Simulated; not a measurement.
System: SnSe₂, space group P-3m1 (No. 164) (cell built by us, not taken from a database).

Starting cell:
```cif
data_structure
_symmetry_space_group_name_H-M 'P 1'
_symmetry_Int_Tables_number 1
_cell_length_a 3.8172
_cell_length_b 3.8172
_cell_length_c 6.1667
_cell_angle_alpha 90.000
_cell_angle_beta 90.000
_cell_angle_gamma 120.000
_cell_volume 77.82
loop_
_atom_site_label
_atom_site_type_symbol
_atom_site_fract_x
_atom_site_fract_y
_atom_site_fract_z
_atom_site_occupancy
Sn1 Sn 0.00000 0.00000 0.00000 1
Se1 Se 0.33333 0.66667 0.25733 1
Se2 Se 0.66667 0.33333 0.74267 1
```

Method: plane-wave density functional theory, PAW datasets, Gaussian smearing 0.05 eV: harmonic lattice thermodynamics at fixed volume from displacements in the supercell given. Level: PBEsol, no spin polarisation.

```
            setting      value
            PAW set     soft_2
        wave cutoff     420 eV
k mesh of unit cell      8×8×4
          supercell  (2, 2, 1)
```

Predict the phonon free energy against temperature. The temperature takes the values 100, 200, 300, 400, 500, 600, 700, 800, 900, 1000 K.

The phonon free energy falls from 17 meV/atom at temperature 100 K to −462 meV/atom at 1000 K. The zero point phonon energy is 24.2 meV/atom.

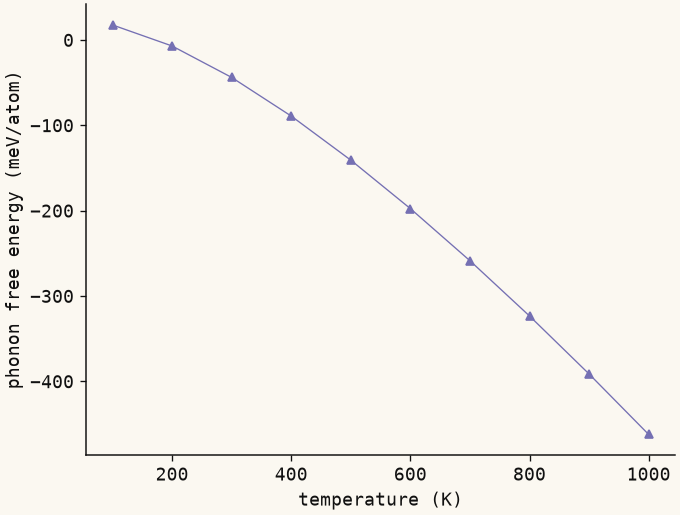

Limits of the calculation: no dispersion term, layers or molecules are underbound.

Cost: the PBEsol phonon run behind this took 61 s on 4 threads of Arm Neoverse V1, with a peak memory of 1.4 GiB. Command: `dft run input.yaml --threads 4 --pin off --max-ram 8192MiB --backend cpu --events-out ev --progress --plain --runs-dir out`. The host was shared with other jobs. The program was a development build.
